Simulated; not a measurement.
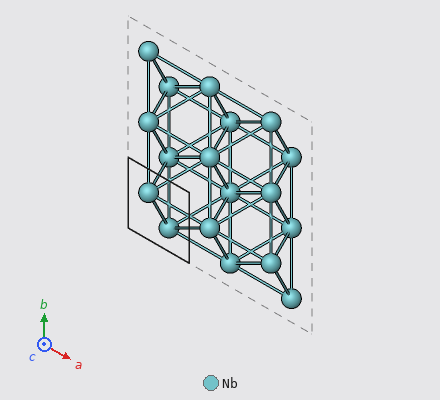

The structure, seen along [001]; the drawing may span several cells.

Given this structure, coordinates from a relaxation at fixed volume with the program, DFT PBE, spin-orbit coupling, plane waves, PAW; the starting structure was generated, so it need not be a known form of this composition, written in its standard cell:

```cif
data_structure
_symmetry_space_group_name_H-M 'P6_3/mmc'
_symmetry_Int_Tables_number 194
_cell_length_a 2.8668
_cell_length_b 2.8668
_cell_length_c 5.2434
_cell_angle_alpha 90.000
_cell_angle_beta 90.000
_cell_angle_gamma 120.000
_cell_volume 37.32
loop_
_atom_site_label
_atom_site_type_symbol
_atom_site_symmetry_multiplicity
_atom_site_Wyckoff_symbol
_atom_site_fract_x
_atom_site_fract_y
_atom_site_fract_z
_atom_site_occupancy
Nb1 Nb 2 d 0.33333 0.66667 0.75000 1
```

Predict the [001] zone-axis pattern (300 kV, kinematic, B = 0.5 Å²).

The spots form a hexagonal net with both shortest vectors at d = 2.48 Å, 60.0° apart. They are 1 -1 0 and 1 0 0. The pattern has symmetry 6mm. No reflection of this zone is absent.

Strongest reflections with d > 0.80 Å, one of each family (|F|² from tabulated Gaussian fits of the electron scattering factors, times a small damping for the curvature of the Ewald sphere):

| hkl | d (Å) | I (strongest = 100) |
| --- | --- | --- |
| 2 -1 0 | 1.433 | 100 |
| 1 0 0 | 2.483 | 82 |
| 3 0 0 | 0.828 | 18 |
| 2 0 0 | 1.241 | 17 |
| 3 -1 0 | 0.938 | 7 |

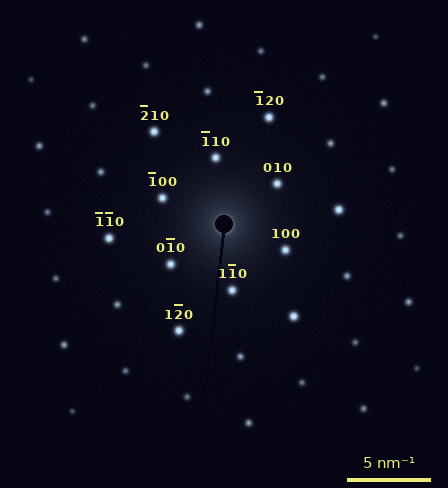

Calculated pattern, seen from the source side with [001] pointing towards the source.

The PBE fixed-volume relaxation with spin-orbit coupling behind this (2 atoms in its input) took 9.2 s on 4 threads (processor not recorded). The program was a development build.
